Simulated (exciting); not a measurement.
# A series of single points on AgAu

System: AgAu (2 atoms in the cell).
Method: Kohn-Sham DFT of a periodic cell, PBEsol, all-electron LAPW+lo, shipped species files, no spin polarisation (exciting sodium).

The 7 runs differ only in the geometry, by an even scaling of the cell at fixed fractional positions. The structure was made by swapping elements on the sites of another compound; it need not be a known phase.

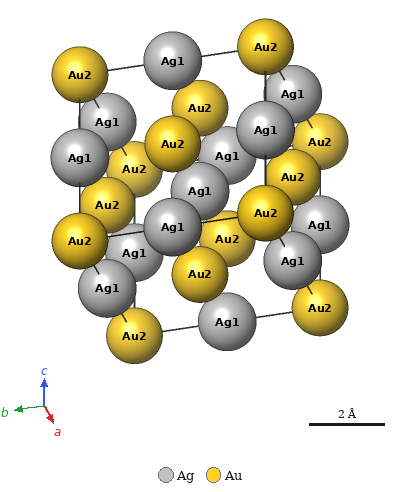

Figure 1. The structure of run 4 (spheres-only view of the cell 4 times as large as that of the calculation, set on its symmetry axes, seen at an oblique angle; atoms are numbered from 1 in the order of the input). An atom can appear more than once, as a periodic image.

### Input of run 4
```
<input>
  <title>AgAu</title>
  <structure speciespath="./" tshift="false">
    <crystal scale="1">
      <basevect>0.000000000000 4.882631142772 4.882631142772</basevect>
      <basevect>4.882631142772 0.000000000000 4.882631142772</basevect>
      <basevect>4.882631142772 4.882631142772 0.000000000000</basevect>
    </crystal>
    <species speciesfile="Ag.xml" rmt="2.3">
      <atom coord="0.500000000000 0.500000000000 0.500000000000"/>
    </species>
    <species speciesfile="Au.xml" rmt="2.3">
      <atom coord="0.000000000000 0.000000000000 0.000000000000"/>
    </species>
  </structure>
  <groundstate do="fromscratch" ngridk="9 9 9" rgkmax="9" gmaxvr="14" lmaxapw="10" lmaxmat="10" lmaxvr="8" xctype="GGA_PBE_SOL" stype="Fermi Dirac" swidth="0.00183747" nempty="18" ValenceRelativity="iora*" epsengy="1e-05" epspot="1e-05" maxscl="60" tforce="true" outputlevel="normal"/>
</input>
```

Command:
```bash
OMP_NUM_THREADS=1 exciting_smp
```

Lattice vectors (Å) and fractional positions of run 4:
```
   0.000000    2.583777    2.583777
   2.583777    0.000000    2.583777
   2.583777    2.583777    0.000000
Ag  0.500000  0.500000  0.500000
Au  0.000000  0.000000  0.000000
```

Run 3 has the same physical settings and fractional positions; its lattice vectors (Å) are:
```
   0.000000    2.566436    2.566436
   2.566436    0.000000    2.566436
   2.566436    2.566436    0.000000
```

### Results, with one run withheld

| run | volume per atom (Å³) | free energy per atom, from the lowest run given (meV) |
| --- | --- | --- |
| 1 | 16.214 | 252.67 |
| 2 | 16.559 | 186.29 |
| 3 | 16.904 | ? |
| 4 | 17.249 | 85.30 |
| 5 | 17.594 | 48.73 |
| 6 | 17.939 | 18.12 |
| 7 | 18.284 | 0.00 |

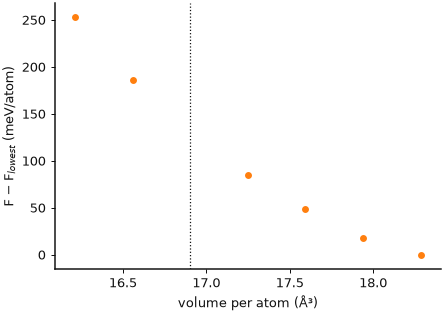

Figure 2. Free energy per atom of the runs given; the dotted line marks run 3.

Fit the runs given and predict run 3.

A cubic polynomial in V^(−2/3) (the Birch–Murnaghan form), fitted to the 6 runs given, misses them by at most 1.40 meV per atom. With x = V^(−2/3) − 0.14961 Å⁻², it reads F = 81.196 + 20459 x + 9.7331e+05 x² − 9.501e+06 x³ (meV per atom). At run 3 it gives 131.16 meV per atom, and the run itself gives 127.07. The fit has no minimum inside this range.

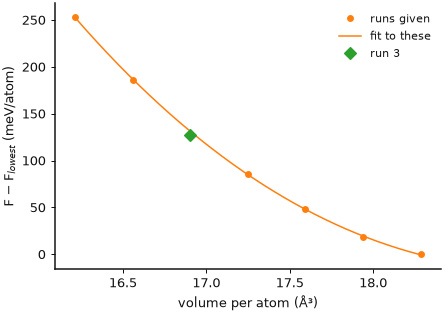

Figure 3. The fit and the withheld run.

### Some lines of the output (run 3)
```
[...]
 Total energy                               :    -24357.41756096
 DOS at Fermi energy (states/Ha/cell)       :         9.99477894
 Absolute change in total energy   (target) :  0.699677E-04  ( 0.100000E-04)
 Total energy                               :    -24357.41758106
 DOS at Fermi energy (states/Ha/cell)       :         9.99478032
 Absolute change in total energy   (target) :  0.200920E-04  ( 0.100000E-04)
 Total energy                               :    -24357.41758559
 DOS at Fermi energy (states/Ha/cell)       :         9.99477977
 Absolute change in total energy   (target) :  0.453830E-05  ( 0.100000E-04)
 Total energy                               :    -24357.41758448
 DOS at Fermi energy (states/Ha/cell)       :         9.99478027
 Absolute change in total energy   (target) :  0.111830E-05  ( 0.100000E-04)
 Total energy                               :    -24357.41758459
 DOS at Fermi energy (states/Ha/cell)       :         9.99478020
```

Notes: Spin–orbit coupling is left out, which matters for Au.

Wall time of the runs with 2 atoms in the input: PBEsol equation of state (6 runs), 2.3 to 3.1 min each; PBEsol single point, 2.8 min. They ran on one thread of Arm Neoverse N1. Each time covers all that its run computed. The hosts were shared with other jobs, which can slow a run.
